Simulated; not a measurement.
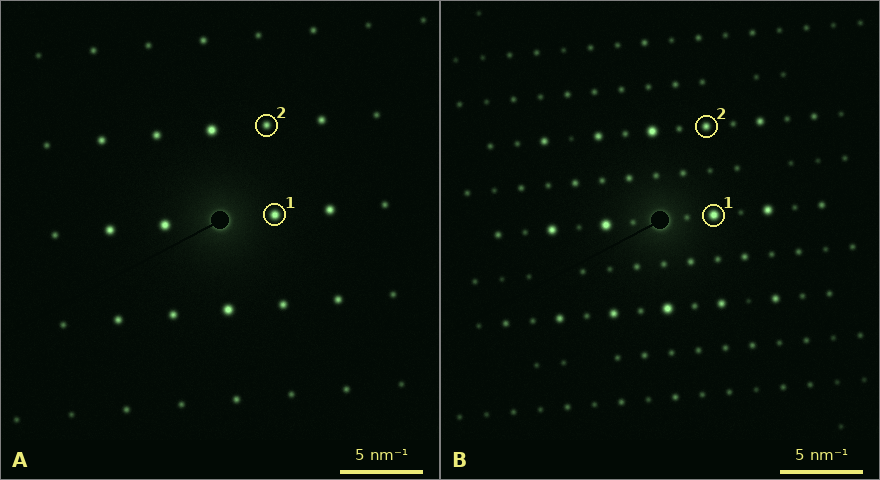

Kinematic electron diffraction patterns (200 kV, B = 0.5 Å², same scale) along [010] of the run's own cell, for the start and the end of one relaxation of LiCl with the program, DFT, PAW plane waves, r2scan. k mesh 5×3×3. The start is a generated model structure, and the relaxation ends in the nearest stationary point of its symmetry, not necessarily the ground state. Spot 1 is 0 0 -2 and spot 2 is -2 0 -2 in both.

Start structure:

```
Li Cl
1.0
    -2.59487   -0.00903    2.58765
     2.58260   -5.17984    2.59344
     2.62263    5.20180    2.59734
Li Cl
4 4
Direct
  0.92569 0.97376 0.00520
  0.03097 0.49591 0.50735
  0.45289 0.00796 0.46057
  0.48836 0.54259 0.03392
  0.98306 0.26151 0.78291
  0.99449 0.75487 0.25078
  0.49238 0.29469 0.26398
  0.56698 0.73311 0.75172
```

Which pattern belongs to the start structure, and which to the relaxed one?

Answer. B is the start: its cell gives d(1) = 3.008 Å, d(2) = 1.561 Å and an angle of 58.4°. A is the relaxed structure, with d(1) = 2.952 Å (-1.9 %), d(2) = 1.542 Å (-1.3 %) and 58.5°.

Name reflections whose intensity changes strongly on relaxation.

Answer. 1 0 -1, 3 0 -3, 1 0 -2 fade out of sight; 4 0 0 goes from 5.1 to 10 % of the strongest spot. The relaxed structure has a primitive cell 4 times smaller, so superlattice reflections of the start become extinct.

Summarise the relaxation behind the change.

Answer. The volume changed by -4.4 % to 16.71 Å³ an atom; with the mean shift removed, the atoms moved by up to 0.32 Å relative to the cell; the space group went from P1 (No. 1) to Fm-3m (No. 225); the free energy fell by 63 meV an atom. Relaxed cell: a = 3.616 Å, b = 6.261 Å, c = 6.261 Å, α = 109.47°, β = 90.00°, γ = 90.00°.

Run time: the run behind this (8 atoms in its input) took 75 s of wall time on 2 threads of Arm Neoverse V2, with a peak memory of 0.68 GiB. Command: `dft run input.yaml --threads 2 --pin off --max-ram 3584MiB --backend cpu --events-out ev --progress --plain --runs-dir out`. The host was shared with other jobs. The program was a development build.
